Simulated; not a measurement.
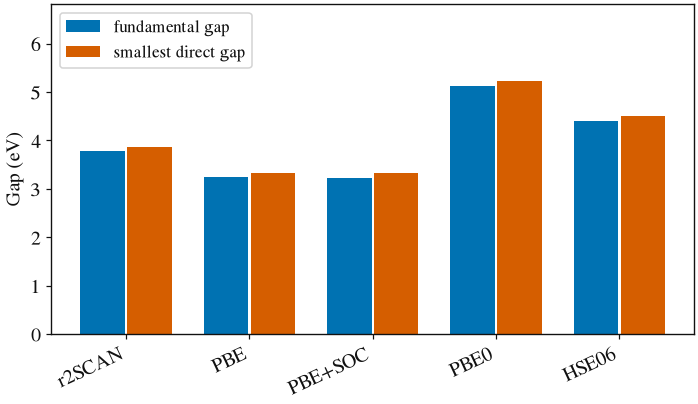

Gaps of Al₃GaN₄, space group Pmm2 (No. 25), 8 atoms in the cell, at several levels of theory on one cell (plane waves and PAW; edges over the mesh and the special points).

### How does the gap depend on the level, and does its kind change?

In rising order: PBE+SOC 3.23 eV, PBE 3.23 eV, r2SCAN 3.78 eV, HSE06 4.40 eV and PBE0 5.13 eV. It is indirect at every level.

Run times: 5 timed runs behind this (inputs of 8 atoms) took 8.3 to 53 s of wall time each (median 36 s), on 4 threads of Arm Neoverse V2. The hosts were shared, and the program was a development build.
